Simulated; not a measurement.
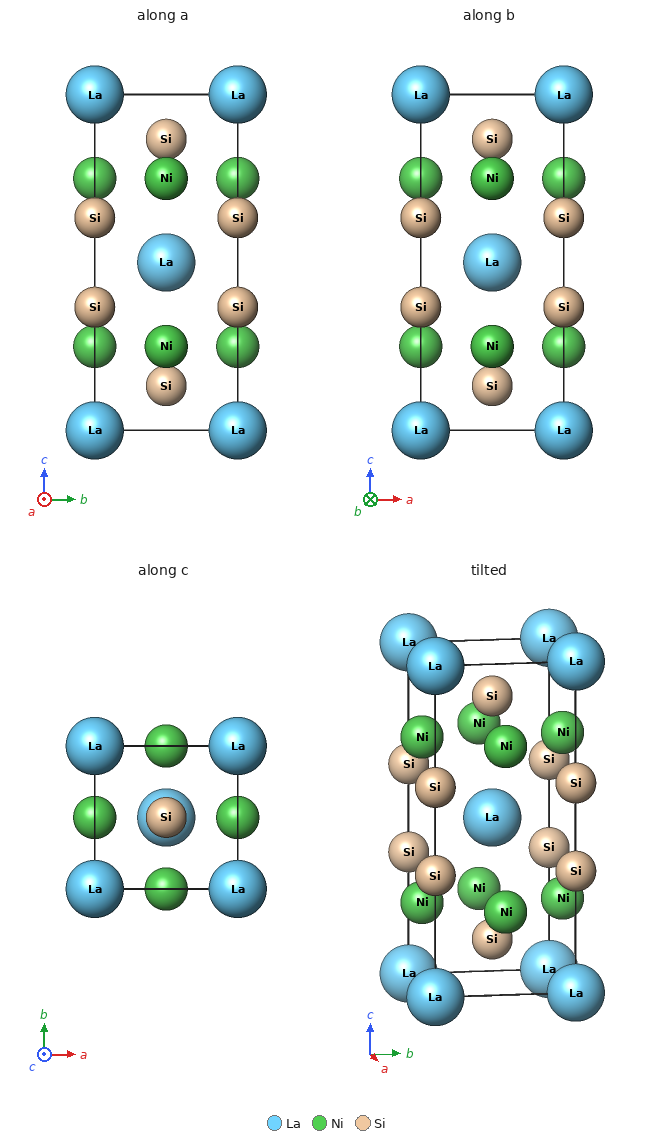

Spheres-only representation of a periodic structure, projected along the a axis, along the b axis, along the c axis and slightly off an axis. The conventional unit cell is outlined; an atom on or near a face, edge or corner is repeated at each equivalent position.

Lattice parameters: a = 4.052 Å, b = 4.052 Å, c = 9.519 Å, α = 90.00°, β = 90.00°, γ = 90.00°.

Question: Express the structure as a table of Wyckoff sites, with free fractional coordinates to two decimals.

Answer: Space group I4/mmm (No. 139).
```json
{"atom": "La", "site": "2a", "x": "0.00", "y": "0.00", "z": "0.00"}
{"atom": "Ni", "site": "4d", "x": "0.00", "y": "0.50", "z": "0.25"}
{"atom": "Si", "site": "4e", "x": "0.00", "y": "0.00", "z": "0.37"}
```

Its origin is a structure type known for this compound. It was relaxed at fixed volume with DFT r2SCAN, scalar-relativistic, plane waves, PAW.

At this level of theory the cell isn't at rest (compressed, at 6 GPa), so its distances can differ from those at equilibrium, the more so the softer the solid.

The r2SCAN fixed-volume relaxation behind this (5 atoms in its input) took 1.7 min of wall time on 4 threads of Arm Neoverse V2, with a peak memory of 1.3 GiB. The host was shared with other jobs. The program was a development build.
